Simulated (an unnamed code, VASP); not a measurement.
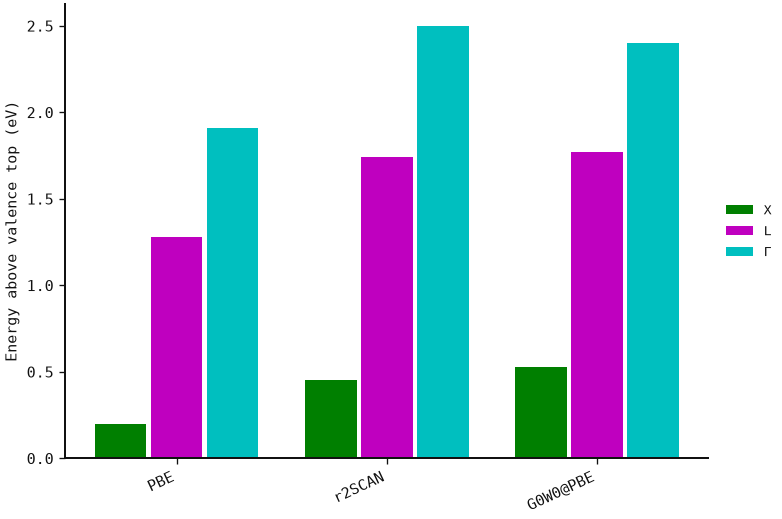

Lowest conduction level at each named k point, counted from the valence-band top at Γ, by several methods on one cell of antifluorite-type Mg2Si, space group Fm-3m, 3 atoms in the primitive cell, relaxed with r2SCAN; cubic a = 6.338 Å. All runs are without spin-orbit coupling and carry no moments.

> How do the methods rank at X?

From low to high: PBE 0.20, r2SCAN 0.45, G0W0@PBE 0.53 eV. Too close to rank are r2SCAN against G0W0@PBE (different programs, potentials, meshes and cutoffs).

> Do the methods agree on which of these conduction levels is lowest?

Yes: all put it at X.

| method | program | X (eV) | L (eV) | Γ (eV) |
| --- | --- | --- | --- | --- |
| PBE | VASP | 0.20 | 1.28 | 1.91 |
| r2SCAN | VASP | 0.45 | 1.74 | 2.50 |
| G0W0@PBE | unnamed code | 0.53 | 1.77 | 2.40 |

Settings. PBE: VASP PAW recommended PBE set, 8×8×8 k mesh, 520 eV cutoff, Fermi-Dirac smearing of 0.02 eV (VASP). r2SCAN: VASP PAW recommended PBE set, 8×8×8 k mesh, 520 eV cutoff, Gaussian smearing of 0.01 eV (VASP). G0W0@PBE: PBE, unnamed-code norm-conserving set, 4×4×4 k mesh, 1143 eV cutoff, fixed occupations (unnamed code), G0W0 with empty bands 349, screening cutoff 180 eV and frequency treatment contour deformation.

The runs come from different programs and meshes, which adds differences of its own. The cell was built by a generator and needn't be a form met in nature. LDA, GGA and most meta-GGA functionals understate gaps. r2SCAN: the PAW data sets were made with another functional. G0W0@PBE: the k mesh is coarse, so the values aren't converged. G0W0@PBE: the GW screening of so narrow a gap isn't settled on this k mesh. The GW values are at finite bands, cutoffs and mesh, short of the basis limit.

Wall times: unnamed code, 24 s on one NVIDIA H100 GPU, with 2 threads of AMD EPYC 7R13 (Zen 3). The hosts were shared, and the unnamed code was a development build.
